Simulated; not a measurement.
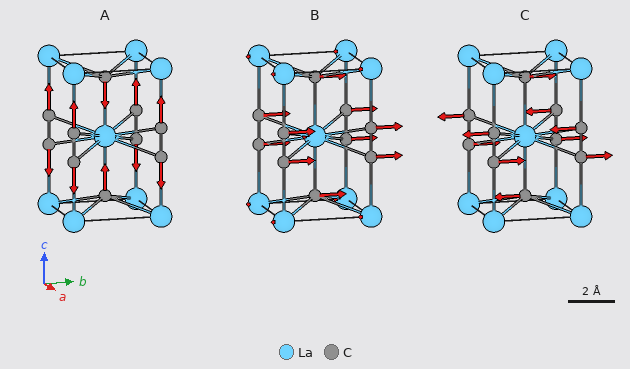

Three optical modes of a crystal of LaC₂ (a generated structure) at the zone centre, in no order (one member of each degenerate set). The red arrows are the displacements of the atoms (eigenvector over the root of the mass), of arbitrary overall length and sign. The picture is a ball-and-stick view of the conventional cell (2 times the calculation's cell), seen slightly off an axis. Lengths and directions refer to the drawn axes.

Theory: DFT PBE, scalar-relativistic, plane waves, PAW. Set-up: plane-wave cutoff 420 eV; k-point mesh 16 × 16 × 16; occupations fermi dirac; smearing width 0.15 eV; no spin polarisation.

The frequencies depend somewhat on the k-mesh and the smearing.

Q: Rank the modes by frequency, softest first.

A: B (269 cm⁻¹), C (347 cm⁻¹), A (1650 cm⁻¹). B, E_u: The C sublattice moves against the La sublattice, along b; the kinetic energy is shared as C 85 %, La 15 %. C, E_g: The La atoms stay at rest; all motion is along b; atoms of one kind move against one another, with no net shift of their sublattice. A, A₁g: The La atoms stay at rest; all motion is along c; atoms of one kind move against one another, with no net shift of their sublattice; it stretches short C–C bonds (1.29 Å). The crystal is metallic in this run.

The PBE phonon run behind this needed 6.9 min of wall time on one thread of Arm Neoverse V1, with a peak memory of 1.6 GiB. Launch command: `dft run input.yaml --threads 1 --pin off --max-ram 2048MiB --backend cpu --events-out ev --progress --plain --runs-dir out`. The host was shared, and the program was a development build.
